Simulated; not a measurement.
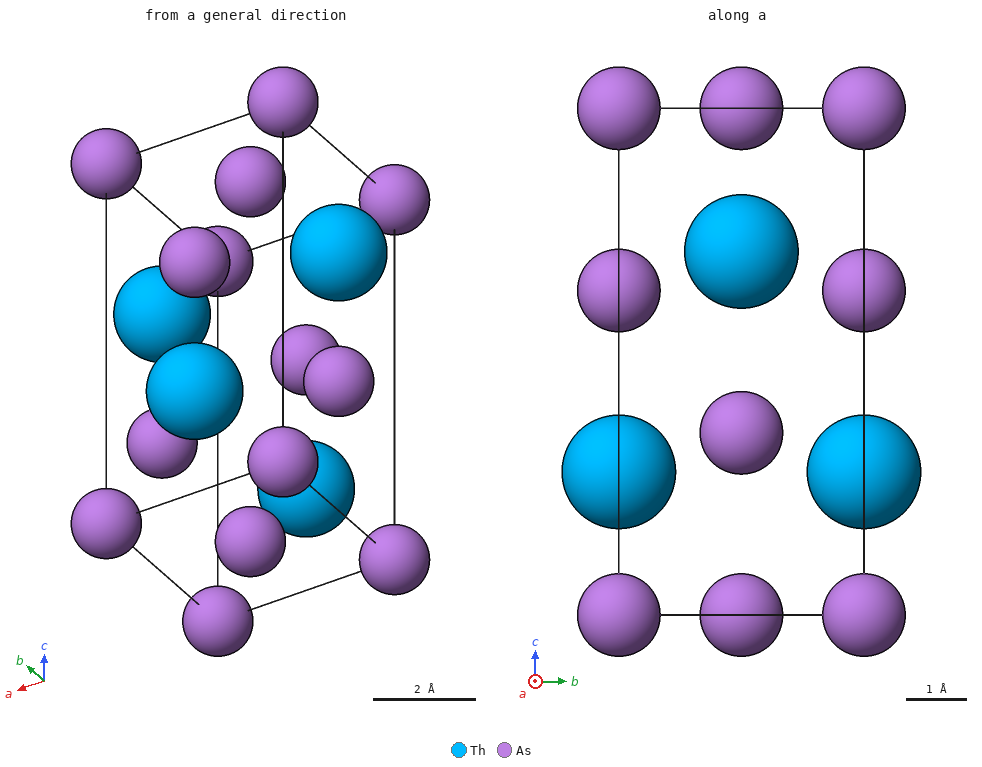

This spheres-only model is shown from a general direction and along the a axis. The frame is the conventional unit cell; atoms at its boundary are shown with their periodic copies.

Edges and angles: a = 4.129 Å, b = 4.129 Å, c = 8.534 Å, α = 90.00°, β = 90.00°, γ = 90.00°.

What composition does the cell have?

Answer. ThAs₂. The cell holds 2 Th, 4 As, counting shared atoms by their share.

Which of the 230 space groups is it?

Answer. P4/nmm (No. 129), with Th on 2c, As on 2c and As on 2a.

The structure was taken from a structure type known for this compound. It was relaxed at fixed volume with the program, DFT PBE, scalar-relativistic, plane waves, PAW.

The PBE fixed-volume relaxation behind this (6 atoms in its input) took 6.8 s of wall time on 8 threads of AMD EPYC 9B14 (Zen 4), with a peak memory of 0.85 GiB. The host was shared, so the time is rough. The program was a development build.
